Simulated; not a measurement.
## In$_{2}$Ga$_{3}$As$_{5}$: band-structure calculation (part 1 of 2)

System: In$_{2}$Ga$_{3}$As$_{5}$ (I-4m2, 10 atoms in the cell).
Method: DFT r2SCAN, scalar-relativistic, plane waves, PAW, no spin polarisation.

The structure was made by a generator, so it may or may not be a known phase. Figures and captions count atoms from 1; the log counts them from 0 in places.

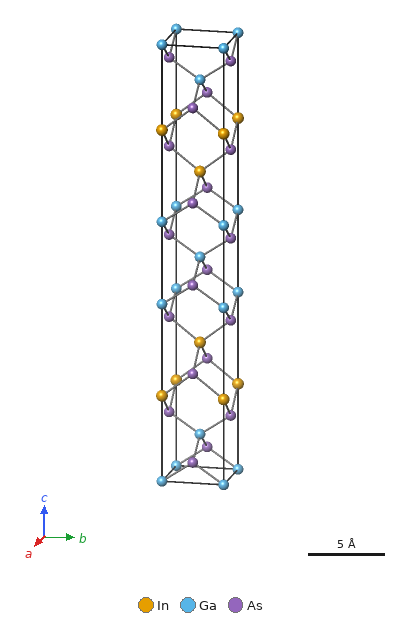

Figure 1. The input geometry (ball-and-stick view of the cell 2 times as large as that of the calculation, set on its symmetry axes, seen slightly off an axis). An atom can appear more than once, as a periodic image. Near neighbours in the periodic cell (some may lie outside the picture): In has 4 As at 2.64 to 2.65 Å; Ga has 4 As at 2.51 to 2.52 Å; As has 2 Ga at 2.51 Å and 2 In at 2.65 Å; As has 4 In at 2.64 Å; As has 4 Ga at 2.52 Å.

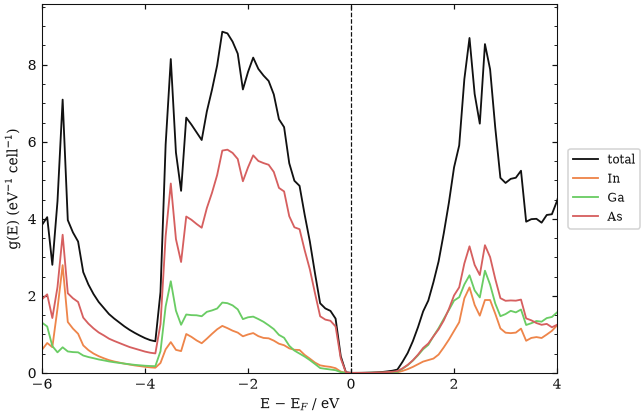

Figure 2. Density of states (projected on Löwdin-orthogonalised atomic shells), with energies from the Fermi level.

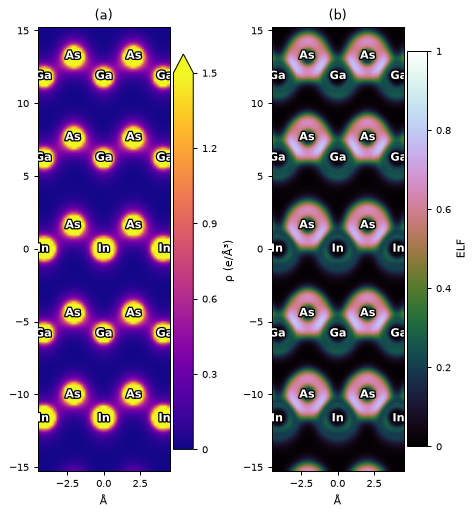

Figure 3. (a) valence charge density (pseudo); (b) electron localisation function on the (100) plane of the conventional cell. The section cuts through In, Ga and As sites. Away from the nuclei the density in this plane falls to 0.01 e/Å³ at its lowest. In a PAW calculation such maps are meaningful between the atoms, not at the nuclei.

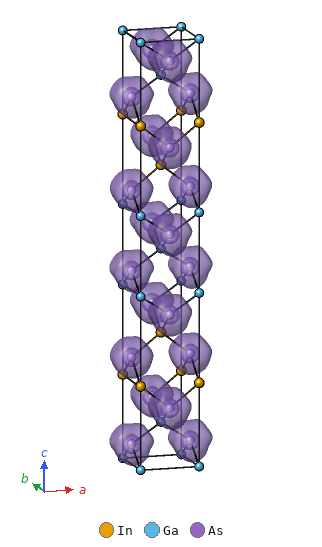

Figure 4. Isosurface of the electron localisation function at 0.55 (purple), seen slightly off an axis. Only the valence region is drawn (cores and ρ < 0.01 e/Å³ removed). Sticks mark near contacts. The outline is the cell set on symmetry axes. Profiles from the grid: Ga–As (2.51 Å): the ELF peaks at about 0.80 between the atoms, which marks a covalent bond.

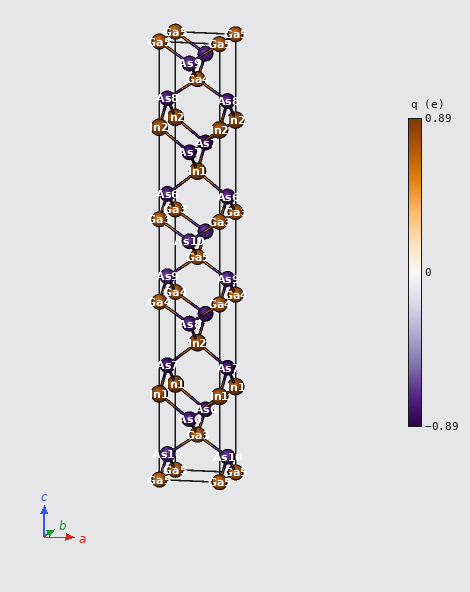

Figure 5. Bader charges, as the colour of each atom (ball-and-stick view of the cell 2 times as large as that of the calculation, set on its symmetry axes, seen at an oblique angle; atoms are numbered from 1 in the order of the input). By element: In +0.83, Ga +0.74 to +0.75 and As −0.85 to −0.74 e.

The input and output of the run follow.

## The input
```yaml
crystal:
  lattice:
    - [-2.089122, 2.089122, 14.8923618]
    - [2.089122, -2.089122, 14.8923618]
    - [2.089122, 2.089122, -14.8923618]
  atoms:
    - { symbol: In, position: [0.195701, 0.195701, 0.0] }
    - { symbol: In, position: [0.804299, 0.804299, 0.0] }
    - { symbol: Ga, position: [0.594239, 0.594239, 0.0] }
    - { symbol: Ga, position: [0.405761, 0.405761, 0.0] }
    - { symbol: Ga, position: [0.0, 0.0, 0.0] }
    - { symbol: As, position: [0.140961, 0.640961, 0.5] }
    - { symbol: As, position: [0.75, 0.25, 0.5] }
    - { symbol: As, position: [0.359039, 0.859039, 0.5] }
    - { symbol: As, position: [0.952906, 0.452906, 0.5] }
    - { symbol: As, position: [0.547094, 0.047094, 0.5] }
basis:
  ecutwfc: 500
kpoints:
  mp_grid: { grid: [12, 12, 12] }
  band_path:
    path:
      - [[0.0, 0.0, 0.0], [0.0, 0.0, 0.5], [0.25, 0.25, 0.25], [0.0, 0.5, 0.0], [0.0, 0.0, 0.0], [0.5, 0.5, -0.5], [0.25491972, 0.74508028, -0.25491972]]
      - [[-0.25491972, 0.25491972, 0.25491972], [0.0, 0.0, 0.0]]
      - [[0.0, 0.0, 0.5], [-0.00983944, 0.00983944, 0.5]]
      - [[0.5, 0.5, -0.00983944], [0.5, 0.5, -0.5]]
    npoints: 14
hamiltonian:
  xc: r2scan
scf:
  occupations: { method: gaussian, width: 0.1 }
  n_extra_bands: 25
output:
  forces: true
  stress: true
  eigenvalues: true
  populations: true
  dos: { projected: true, de: 0.02, nscf_kmesh: { grid: [15, 15, 15] } }
  bader: true
  write_density: true
  write_potential: true
  elf: true
  volumetric_format: npy
```

Command:
```bash
dft run input.yaml --threads 4 --pin off --max-ram 8192MiB --backend cpu --events-out ev --progress --plain --runs-dir out
```

## Output
```
basis.fft_grid_basis auto: the FFT boxes are laid along the combinations [[1, -1, 0], [0, 1, 0], [1, 0, 1]] of the cell's own vectors, 5.909, 15.183 and 4.178 Å long. The dense box has 45×120×32 points. Along the cell's own vectors, as sized, it would have 120×120×120, 10.00 times as many. Of the 8 symmetry operations that the crystal satisfies within crystal.symmetry.tolerance (time reversal apart; of a slab, those that keep its plane) the dense box along the cell's own vectors carries 8, and the one as laid loses 7 of those. basis.fft_grid_basis: typed keeps the cell's own vectors: state it where this run's energies or levels are differenced outside the engine with another run's, or held beside a run that keeps those vectors. Those combinations have planes normal to reciprocal vector 3, as the cell's own vectors have. Each planar average written beside output.write_density, output.write_potential has a row for each plane of the box: 32. The volumetric files lie along those combinations, not along the cell's own vectors: a cube or XSF file states them, and fields.json those of NumPy files.
scf.n_extra_bands = 25 over 70 filled bands (N_el = 140.0): the run solves 95 bands
Engine: dft, x86_64-unknown-linux-gnu
Pseudopotentials: kind: paw
Pseudopotential: In, paw, valence charge 13, recommended cutoff 500 eV (meta_gga), In.paw
Pseudopotential: Ga, paw, valence charge 13, recommended cutoff 500 eV (meta_gga), Ga.paw
Pseudopotential: As, paw, valence charge 15, recommended cutoff 500 eV (meta_gga), As.paw
Functional definition: r2SCAN
  parameter k0 = 0.174
  parameter k1 = 0.065
  parameter a1 = 4.9479
  exchange = r2scan_x(k0 = k0, k1 = k1, a1 = a1)
  correlation = r2scan_c
Crystal: 10 atoms, lattice volume = 259.987 Å³
Basis set: ecut = 500 eV, 6607 PW (Γ), FFT grids on a1−a2, a2, a1+a3, exchange–correlation on 180×480×128 points (64 copies of the dense FFT grid, shifted against one another)
Bands: 95, of which v1, the nominal top of the filled ones, is band 70 counted from 1 (69 counted from 0)
Symmetry: 8 space group operations
Space group: I-4m2 (ITA 119), of the structure as read, at distance tolerance 6.4e-5 Å
k-points: 163 of 1728 (time reversal used)
Non-local potential: In, projectors of the file, l = 0: 2, l = 1: 2, l = 2: 2, l = 3: 2
Non-local potential: Ga, projectors of the file, l = 0: 2, l = 1: 2, l = 2: 3, l = 3: 1
Non-local potential: As, projectors of the file, l = 0: 2, l = 1: 2, l = 2: 3, l = 3: 1
PAW form: soft (Blöchl's): semilocal exchange-correlation on the pseudo side does not see the compensation charge
PAW frozen core: In, regenerated for the run's functional (the file was generated under x = pbe(κ = 0.804, μ = 0.2195149727645171), c = pbe(β = 0.06672455060314922))
PAW frozen core: Ga, regenerated for the run's functional (the file was generated under x = pbe(κ = 0.804, μ = 0.2195149727645171), c = pbe(β = 0.06672455060314922))
PAW frozen core: As, regenerated for the run's functional (the file was generated under x = pbe(κ = 0.804, μ = 0.2195149727645171), c = pbe(β = 0.06672455060314922))
PAW one-centre angular grid: In, 590 points (default); XC on 289 of its mesh's 2783 points in the sphere
PAW one-centre angular grid: Ga, 590 points (default); XC on 160 Gauss nodes
PAW one-centre angular grid: As, 590 points (default); XC on 160 Gauss nodes
Initial density: superposition of atomic densities (neutral atoms: chi_scale 0, normalization atom), corrected by the library's trained network
Initial wavefunctions: pseudopotential atomic-orbital guess
Functional: x = r2scan, c = r2scan; τ floored in thin density (d = 2e-4 eV/Å³)
SCF iter   1: F=—  HF=-46921.305124 eV  |F-HF|=—  |Δ(HF+E_count)|=         —  Δρ=7.09e-3  dr2=5.77e-2  dr2_τ=2.49e-2  ethr=1.77e-3  ⟨swp⟩=5.2  Hψ=57660  notcnv=0  defer=1079
preconditioner: auto → Resta (q_TF=auto, 2.461 Å⁻¹)  ε∞=2.7  [insulator: Δε(μ)=0.184 eV  Ē_g=16.554 eV  σ=0.100 eV  W_gap=0.55  n_scr=70 (ndim 8)  ℏωp=21.8 eV  f_vac=0.108  D(μ)=0.03/eV (n_scr^D=0)  ε∞_Penn≈2.7]
SCF iter   2: F=—  HF=-46921.332809 eV  |F-HF|=—  |Δ(HF+E_count)|=   2.77e-2  Δρ=2.16e-3  dr2=8.54e-3  dr2_τ=2.64e-4  ethr=4.12e-5  ⟨swp⟩=2.0  Hψ=30321  notcnv=0  defer=3084
SCF iter   3: F=—  HF=-46921.332710 eV  |F-HF|=—  |Δ(HF+E_count)|=   9.87e-5  Δρ=1.49e-3  dr2=3.31e-3  dr2_τ=4.35e-5  ethr=6.10e-6  ⟨swp⟩=2.0  Hψ=16181  notcnv=0  defer=3084
SCF iter   4: F=—  HF=-46921.333161 eV  |F-HF|=—  |Δ(HF+E_count)|=   4.51e-4  Δρ=2.30e-4  dr2=1.78e-4  dr2_τ=3.37e-6  ethr=2.36e-6  ⟨swp⟩=2.0  Hψ=18950  notcnv=0  defer=3084
SCF iter   5: F=—  HF=-46921.333200 eV  |F-HF|=—  |Δ(HF+E_count)|=   3.86e-5  Δρ=8.72e-5  dr2=2.98e-5  dr2_τ=3.90e-7  ethr=1.27e-7  ⟨swp⟩=2.0  Hψ=23802  notcnv=0  defer=3084
SCF iter   6: F=—  HF=-46921.333253 eV  |F-HF|=—  |Δ(HF+E_count)|=   5.39e-5  Δρ=3.90e-5  dr2=8.81e-6  dr2_τ=8.05e-8  ethr=2.13e-8  ⟨swp⟩=2.0  Hψ=23785  notcnv=0  defer=3084
SCF iter   7: F=—  HF=-46921.333257 eV  |F-HF|=—  |Δ(HF+E_count)|=   3.12e-6  Δρ=1.36e-5  dr2=4.18e-6  dr2_τ=1.43e-8  ethr=6.29e-9  ⟨swp⟩=2.2  Hψ=17592  notcnv=0  defer=3084
SCF iter   8: F=-46921.333256 eV  HF=-46921.333256 eV  |F-HF|=6.54e-8  |Δ(HF+E_count)|=   4.95e-7  Δρ=5.82e-6  dr2=9.03e-8  dr2_τ=1.27e-9  ethr=7.14e-11  ⟨swp⟩=14.1  Hψ=120621  notcnv=0
SCF 1 converged in 8 iterations: F = -46921.333256 eV  dr2 = 9.03e-8
  greatest PAW one-centre occupation: 0.999 electrons in one spin orbital (limit 2), on the As atom at site 6 (counted from 0), in its partial waves of l = 2
NSCF: frozen V_eff on 130 k-points
NSCF: frozen V_eff on 288 k-points
SCF converged after 8 iterations
Free energy (F): -46921.333256 eV
Harris-Foulkes:  -46921.333256 eV  (|F-HF|=6.54e-8)
Internal energy: -46921.333144 eV  (E = F + TS)
E sigma→0 (E₀):  -46921.333200 eV
Entropy (-TS):   -0.000112 eV (-0.011 meV/atom)
Fermi energy:    7.267298 eV
--- Per-component energies (eV) ---
  E_band       = -1743.097332
  E_kinetic    = 1341.390933
  E_local      = -19056.555312  (includes V_loc(G=0)·N_el)
  E_nonlocal   = -1332.568714
  E_hartree    = 9436.861034
  E_xc         = -955.813863
  E_vxc        = -807.922469  (∫ρ·V_xc dr)
  E_paw        = -23622.990296  (= ΣΔE_a)
  E_vpaw       = -807.128111  (= ΣTr[D̂ρ^β])
  E_aug_tail   = -0.000137  (compensation charges beyond the density's cutoff)
  E_vtau       = 45.972860  (kinetic-family band-sum trace: ∫τ·v_τ [+ j·A + Jᵃ·Aᵃ] dr)
  E_ewald      = -12724.341633
  E_core_change = -7.315157  (= ΣΔE_core)
  E_smearing   = -0.000112  (= −TS)
  E_closure    = -0.000000  (closes the sum)
  Σ components = -46921.333256   (vs F -46921.333256, Δ=0.00e0)
```

Cost: the r2SCAN single point behind this (10 atoms in its input) took 14 min (wall time) on 4 threads of Intel Xeon Platinum 8259CL (Skylake/Cascade Lake), with a peak memory of 6.2 GiB. The host was shared with other jobs. The program was a development build.
